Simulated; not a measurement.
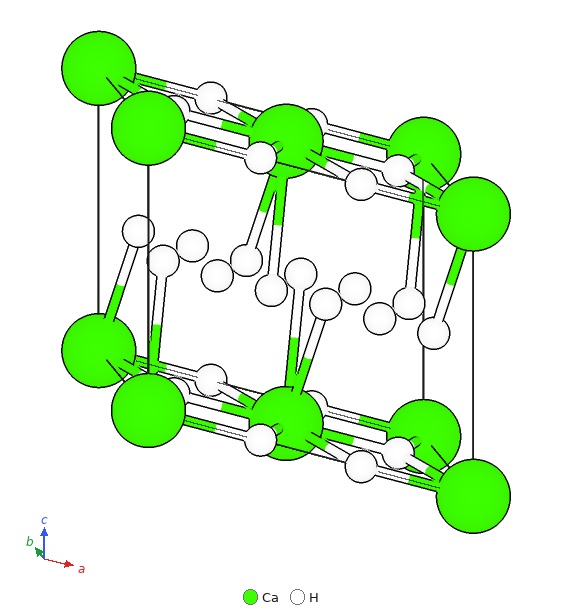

View slightly off an axis, drawn as a ball-and-stick model. The wireframe shows the conventional unit cell. Cell: a = 6.27 Å, b = 4.30 Å, c = 5.25 Å, α = 90.00°, β = 107.87°, γ = 90.00°.

The cell started as a random cell made by a generator, so it need not be a real form of the compound. Earlier steps of the study, as a rule a relaxation of our own, may have changed the cell and positions, so they can lie some per cent off the listed ones. It was the input of a calculation with the program.

Question: Caption:

Answer: The formula is CaH$_{8}$. The atoms follow space group C2/m (No. 12); the Bravais lattice is base-centred monoclinic. Cell content 2 Ca, 16 H; Z = 2. Counting atoms within bonding range gives coordination numbers of Ca 10 and H 0 to 3 (mean 1.2).

Method used: unnamed code, DFT PBE, scalar-relativistic, plane waves, PAW. It ran with E_cut = 420 eV, k-points about 0.16 Å⁻¹ apart, Gaussian smearing of 0.1 eV, no spin polarisation.

Question: Is the electronic structure metallic or gapped?

Answer: No gap: in this calculation bands cross the Fermi level.

Question: How charged are the atoms, by the Bader scheme?

Answer: Ca +1.47 e; H -0.57 to -0.06 e.

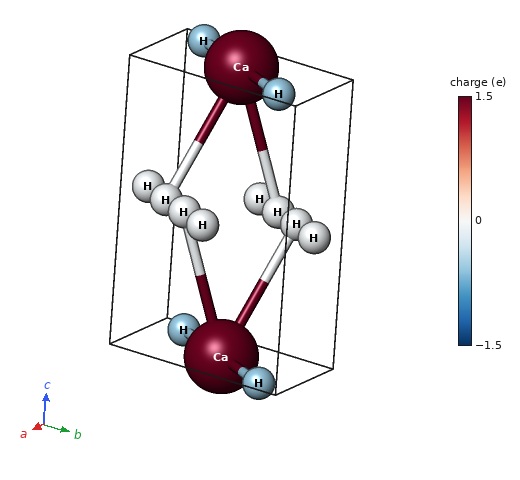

The atoms coloured by those charges. The run's cell of 9 atoms is drawn, so axes and origin can differ from the first picture.

Question: Has the structure come to rest?

Answer: Yes. All forces vanish to within 0.01 eV/Å. The pressure is 0.0 GPa, close to zero.

Timing: the PBE single point behind this (9 atoms in its input) took 4.5 min of wall time on one thread of Intel Xeon at 2.5 GHz (Skylake/Cascade Lake), with a peak memory of 0.98 GiB. Command: `dft run input.yaml --threads 1 --pin off --max-ram 2560MiB --backend cpu --events-out ev --progress --plain --runs-dir out`. The host was shared, so the time is rough. The program was a development build.
